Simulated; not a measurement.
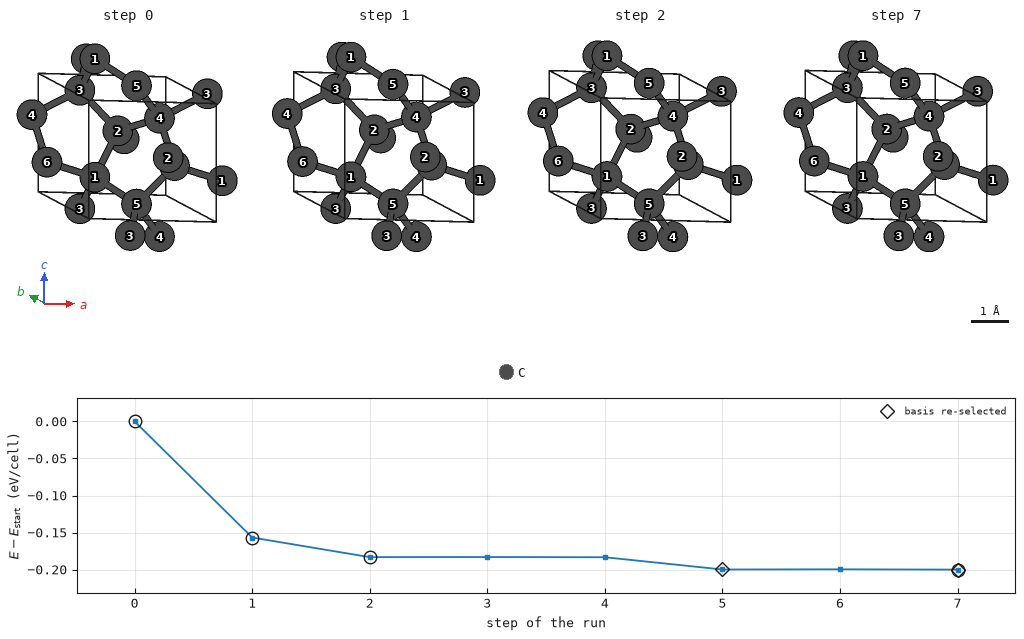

Frames of a relaxation of solid C (a generated structure, set up in P6_122) (coarse preliminary run), marked on the history of the run. A ball-and-stick model of the cell of the calculation, seen slightly off an axis.

Level of theory: DFT PBE, scalar-relativistic, plane waves, PAW. Settings: plane-wave cutoff 420 eV; k-point mesh 6 × 6 × 6; occupations gaussian; smearing width 0.1 eV; no spin polarisation; cell and atoms relaxed; force threshold 0.04 eV/Å; at most 70 steps.

Describe the path.

The energy falls by 0.200 eV per cell of the calculation in 5 accepted moves (7 points after the start). Largest force component: 0.68 eV/Å at the start, under 0.0001 eV/Å at the end. The pressure goes from 27.95 to 0.02 GPa. At 2 points the geometry stayed and the basis and grid were re-selected for the new cell (energy shift of 16.5 meV per cell of the calculation at most each time). The largest moves relative to the cell, 0.009 Å, are those of C1, C2, C3, C4, C5 and C6. C3 goes along [−1 1 0]. The drawn cell changes as follows: a = b 3.498 → 3.572 Å (+2.1 %), c 3.312 → 3.377 Å (+2.0 %); the volume changes by +6.3 %. Near-neighbour distances that change, for instance: C1–C2 1.518 → 1.560 Å, C1–C5 1.522 → 1.545 Å. The space group stays P6_122 (No. 178). Cost: 17 s on 1 thread of Arm Neoverse V1 (shared host), peak memory 0.29 GiB. Energy changes below include the shifts from bases selected anew. From step 0 to 1: volume +3.7 %, energy −0.157 eV per cell of the calculation. From step 1 to 2: volume +2.2 %, energy −26.5 meV per cell of the calculation. From step 2 to 7: volume +0.3 %, energy −16.8 meV per cell of the calculation.
